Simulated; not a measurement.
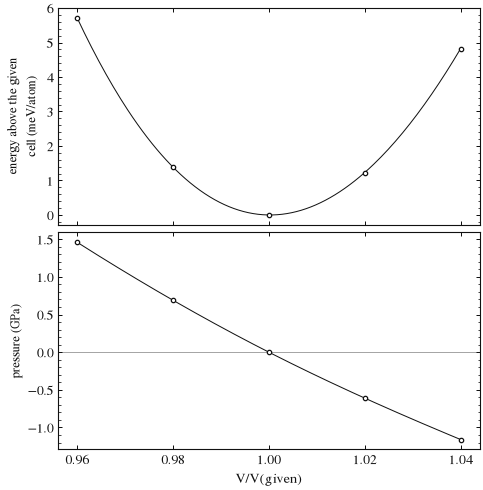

Caption: Energy above the given cell and pressure against V/V(given) for RbLaS₂, space group R-3m (No. 166) (cell built by us, not taken from a database).

V(given) is 32.52 Å³/atom.

The energy above the given cell is 5.72 meV/atom at V/V(given) 0.96 and 4.82 meV/atom at 1.04; the lowest computed point is at V/V(given) 1.00 (0.00 meV/atom), and no other minimum shows. The pressure falls from 1.46 GPa at V/V(given) 0.96 to −1.16 GPa at 1.04, and changes sign near 1.00. The bulk modulus is 32.3 GPa. The bulk modulus pressure slope is 4.61. The gap on the k mesh is 2.85 eV.

Method: plane-wave density functional theory, PAW datasets, Gaussian smearing 0.05 eV: equation of state, the given zero-pressure cell scaled in volume with shape and atoms relaxed (as far as symmetry leaves them free). Level: RPBE, no spin polarisation. The state reached is without moments.

exact exchange fraction 0; fraction rule fixed; exchange screening 0 1/Å; wave cutoff 420 eV; k mesh 6×6×6.

Cell as given: a = 8.224 Å, b = 8.224 Å, c = 8.224 Å, α = 30.90°, β = 30.90°, γ = 30.90°; 4 atoms.

Limits of the calculation: no spin-orbit coupling, which matters for these elements.

Time and hardware: 5 of the runs behind this (RPBE fixed-volume relaxation; inputs of 4 atoms) needed 4.1 to 7.9 s of wall time each (median 7.2 s), on 4 threads of Arm Neoverse V1. Launch command: `dft run input.yaml --threads 4 --pin off --max-ram 6144MiB --backend cpu --events-out ev --progress --plain --runs-dir out`. The hosts were shared with other jobs. The program was a development build.
